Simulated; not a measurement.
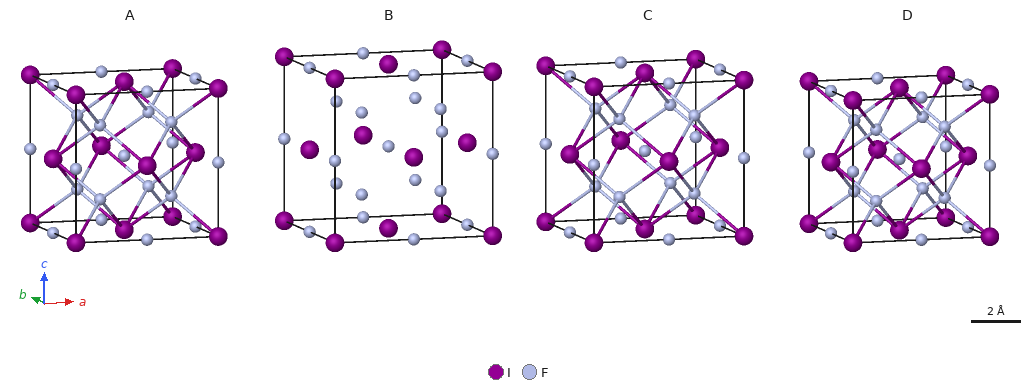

4 geometries from one relaxation of solid IF₃ (built on the BiF3 (D0_3)_225 type) (coarse preliminary run), in shuffled order. The picture is a ball-and-stick view of the conventional cell (4 times the calculation's cell), seen slightly off an axis. Lengths and directions refer to the drawn axes.

Case: BiF3 (D0_3) type (Fm-3m, No. 225).

These are results of DFT PBE, scalar-relativistic, plane waves, PAW, not measurements. Set-up: plane-wave cutoff 420 eV; k-point mesh 4 × 4 × 4; occupations gaussian; smearing width 0.1 eV; collinear spin; cell and atoms relaxed; force threshold 0.04 eV/Å; at most 70 steps.

Q: Order the frames from highest to lowest energy.

A: B, C, A, D. They are steps 0, 1, 2, 7, at +406 meV per atom, +202 meV per atom, +51.6 meV per atom relative to the last. No atom moves by more than 0.005 Å relative to the cell. The drawn cell changes as follows: a = b = c 6.781 → 5.887 Å (−13.2 %); the volume changes by −34.6 %. Near-neighbour distances that change, for instance: F–I 2.936 → 2.549 Å. The space group stays Fm-3m (No. 225). Over 5 accepted moves (7 points after the start) the energy falls by 406 meV per atom. All forces vanish by symmetry, so only the cell relaxes. Pressure: −11.67 GPa at the start and −0.06 GPa at the end. At 2 points the geometry stayed and the basis and grid were re-selected for the new cell (energy shift of 4.2 meV per atom at most each time). The program noted that the starting moments weren't kept. The run may lie on a higher electronic state than the lowest, so the end point isn't shown to be the ground-state structure. The run took 19 s on 1 thread of Intel(R) Xeon(R) 6975P-C (Granite Rapids), on a shared host, peak memory 0.42 GiB.

Limits of the set-up: layers or molecules are held without a dispersion correction, so any spacing between them is unreliable.
